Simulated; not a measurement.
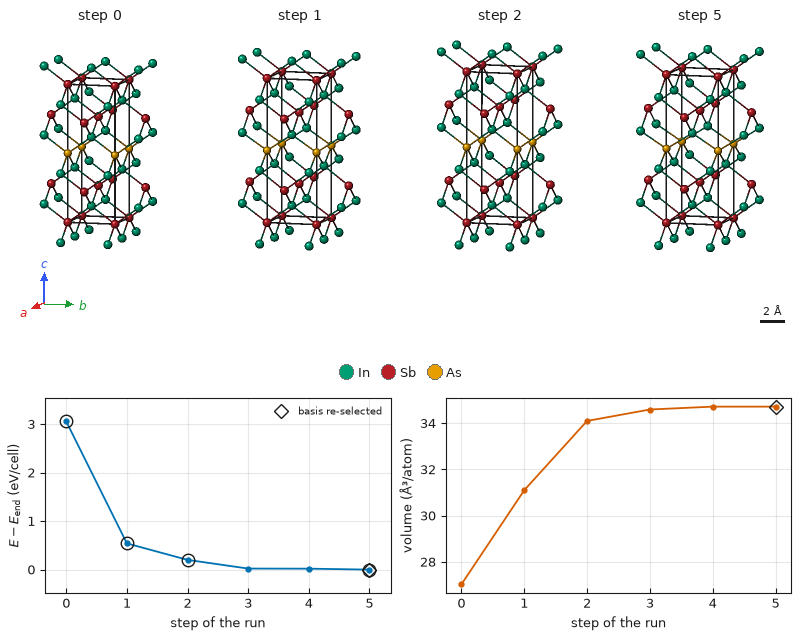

Frames of a relaxation of solid In$_{4}$Sb$_{3}$As (a generated structure, set up in P-4m2) (coarse preliminary run), marked on the history of the run. Style: ball-and-stick. Shown: the cell of the calculation, slightly off an axis.

The calculation used DFT PBE, scalar-relativistic, plane waves, PAW.

The input:
```yaml
crystal:
  lattice:
    - [4.24386868, 0.0, 0.0]
    - [0.0, 4.24386868, 0.0]
    - [0.0, 0.0, 12.00347328]
  atoms:
    - { symbol: In, position: [0.5, 0.0, 0.875] }
    - { symbol: In, position: [0.0, 0.5, 0.125] }
    - { symbol: In, position: [0.5, 0.0, 0.375] }
    - { symbol: In, position: [0.0, 0.5, 0.625] }
    - { symbol: Sb, position: [0.0, 0.0, 0.0] }
    - { symbol: Sb, position: [0.5, 0.5, 0.25] }
    - { symbol: Sb, position: [0.5, 0.5, 0.75] }
    - { symbol: As, position: [0.0, 0.0, 0.5] }
basis:
  ecutwfc: 420
kpoints:
  mp_grid: { grid: [4, 4, 2] }
hamiltonian:
  xc: pbe
scf:
  occupations: { method: gaussian, width: 0.1 }
  lower_state_search: "off"
output:
  forces: true
  stress: true
  eigenvalues: true
relax:
  adjacent_minimum: "off"
  f_tol: 0.04
  max_steps: 70
  cell: { stress_tol: 0.4 }
```

Command:
```bash
dft run input.yaml --threads 1 --pin off --max-ram 2560MiB --backend cpu --events-out ev --progress --plain --runs-dir out
```

> Describe the path.

The largest moves relative to the cell, 0.16 Å, are those of In3 and In4. In3 goes along +c. Largest moves by element: In 0.16 Å, Sb 0.11 Å. As stays in place. The drawn cell changes as follows: a = b 4.244 → 4.641 Å (+9.4 %), c 12.003 → 12.893 Å (+7.4 %); the volume changes by +28.5 %. Among the contacts that change: In1–Sb5 2.599 → 2.858 Å, In1–Sb7 2.599 → 2.855 Å, In3–As8 2.599 → 2.737 Å. Among the angles between lasting bonds that change: In3–As8–In3 109.5° → 116.0°, As8–In4–As8 109.5° → 116.0°, In3–As8–In4 109.5° → 106.3°. The space group stays P-4m2 (No. 115). Over 4 accepted moves (5 points after the start) the energy falls by 3.055 eV per cell of the calculation. The largest force component goes from 1.6 to 0.0048 eV/Å. The pressure goes from 18.55 to 0.14 GPa. The SCF was repeated once at an unchanged geometry on a basis and grid sized afresh for the cell, which shifted the energy by 19.7 meV per cell of the calculation at most. Energy changes below include the shifts from bases selected anew. From step 0 to 1: In atoms move most (0.11 Å), volume +15.1 %, energy −2.515 eV per cell of the calculation. From step 1 to 2: In atoms move most (0.11 Å), volume +9.6 %, energy −0.339 eV per cell of the calculation. From step 2 to 5: In atoms move most (0.15 Å), volume +1.8 %, energy −0.201 eV per cell of the calculation.

Limits of the set-up: the k-point mesh may be coarse for a cell with partly filled bands.

Timing: the PBE cell relaxation behind this (8 atoms in its input) took 3 min (wall time) on one thread of Intel Xeon at 2.5 GHz (Skylake/Cascade Lake), with a peak memory of 0.58 GiB. The host was shared with other jobs. The program was a development build.
